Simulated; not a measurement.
Al

Input

```
crystal:
  lattice:
    - [2.0250610877, -2.0205327723, -0.0415201213]
    - [2.0250610877, 2.0205327723, -0.0415201213]
    - [-1.9809591664, 0.0, 2.0553903195]
  atoms:
    - { symbol: Al, position: [0.5, 0.5, 0.5] }
basis:
  ecutwfc: 420
kpoints:
  mp_grid: { grid: [24, 24, 26] }
  band_path:
    path:
      - [[0.0, 0.0, 0.0], [0.5, 0.5, -0.5], [0.75275768, 0.24724232, -0.5]]
      - [[0.24724232, -0.24724232, -0.5], [0.0, 0.0, -0.5], [0.0, 0.0, 0.0], [0.5, -0.5, 0.0]]
      - [[0.5, 0.0, -0.5], [0.0, 0.0, 0.0], [0.0, -0.5, 0.0]]
    npoints: 14
hamiltonian:
  xc: pbesol
scf:
  occupations: { method: gaussian, width: 0.1 }
  n_extra_bands: 6
output:
  forces: true
  stress: true
  eigenvalues: true
  populations: true
  dos: { projected: true, de: 0.02, nscf_kmesh: { grid: [29, 29, 32] } }
  bader: true
  write_density: true
  write_potential: true
  elf: true
  volumetric_format: npy
```

Run with:

```sh
dft run input.yaml --threads 1 --pin off --max-ram 2560MiB --backend cpu --events-out ev --progress --plain --runs-dir out
```

Below, planes, directions and counts refer to the conventional cell (a = 2.86 Å, b = 2.86 Å, c = 4.03 Å, α = 89.94°, β = 89.94°, γ = 89.86°).

Space group I4/mmm (the run itself found C2/m); a structure generated by program, which may or may not match a known phase; computed without spin polarisation.

These are results of DFT PBEsol, scalar-relativistic, plane waves, PAW, not measurements.

The density is the valence pseudo-density of a PAW calculation; it isn't the true density close to the nuclei.

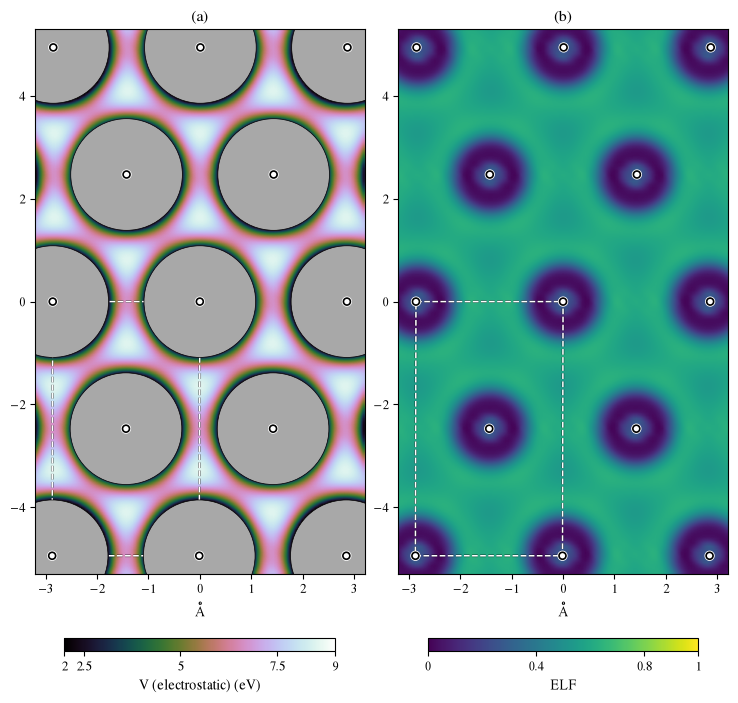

Figure 1. (a) electrostatic potential energy of an electron; (b) electron localisation function on the (101̄) plane of the conventional cell. Circles mark the nuclei in the plane (Al). Grey discs cover the atomic cores in the potential map.

Q: What does the map show?

A: The section cuts through Al sites.
Al–Al (2.86 Å): the ELF peaks at about 0.65 between the atoms.
Outside the cores the potential energy rises away from the atoms and is highest about 1.6 Å from the nearest atoms; its zero is arbitrary.

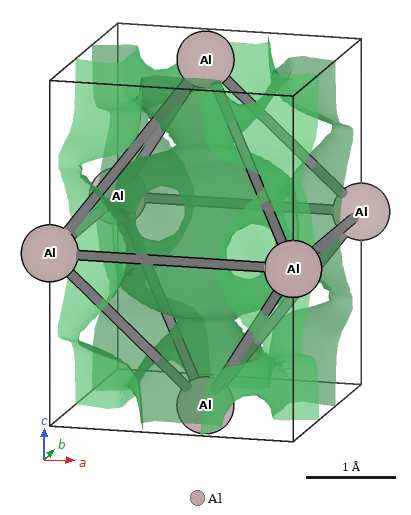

Figure 2. Isosurface of the ELF at 0.55 (green), seen slightly off an axis. Core shells and regions of very low density are left out. Sticks mark near contacts.

Q: Describe the localisation domains.

A: The ELF exceeds this value in one network that runs through the whole crystal, counted in one cell of 2 atoms. Any copies at cell faces, edges or corners count once. There are no localised bonds or lone pairs at this value. Along the contacts the grid gives the following. Al–Al (2.85 Å): the ELF peaks at about 0.65 between the atoms.

Q: Does the calculation make it a metal, or give it a gap?

A: It is metallic or semimetallic at this level of theory: no gap opens.

Run time: the PBEsol single point behind this took 2.1 min on one thread of Intel Xeon at 2.5 GHz (Skylake/Cascade Lake), with a peak memory of 1.1 GiB. The host was shared with other jobs. The program was a development build.
